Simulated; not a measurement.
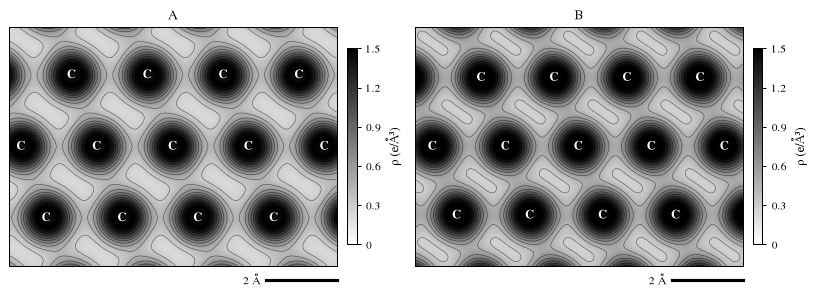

C. The valence pseudo-density of two cells that differ in size, on the (010) plane of each (indices in the axes of the calculation cell), at one length scale and on one colour scale; one has 6.8 and the other 7.6 Å³ an atom.

The calculation used DFT, revPBE, plane waves (420 eV) with PAW, scalar-relativistic.

The larger cell:

```
CELL_PARAMETERS angstrom
-1.23912 1.23912 1.23912
1.23912 -1.23912 1.23912
1.23912 1.23912 -1.23912
ATOMIC_POSITIONS crystal
C 0.00000 0.00000 0.00000
```

The smaller cell: a = 2.067 Å, b = 2.067 Å, c = 2.067 Å, α = 109.47°, β = 109.47°, γ = 109.47°.

> Which is the denser cell? Describe the effect of the change.

Panel B is the smaller cell, by 11 % in volume. From the larger cell to the smaller, the shortest C–C contact goes from 2.15 to 2.07 Å, and the density at its midpoint from 0.43 to 0.51 e/Å³; the pressure goes from −15 to −0.4 GPa.

Of two timed runs behind this (revPBE equation of state), the shorter needed 0.96 s of wall time and the longer 0.98 s, on 2 threads (processor not recorded). The program was a development build.
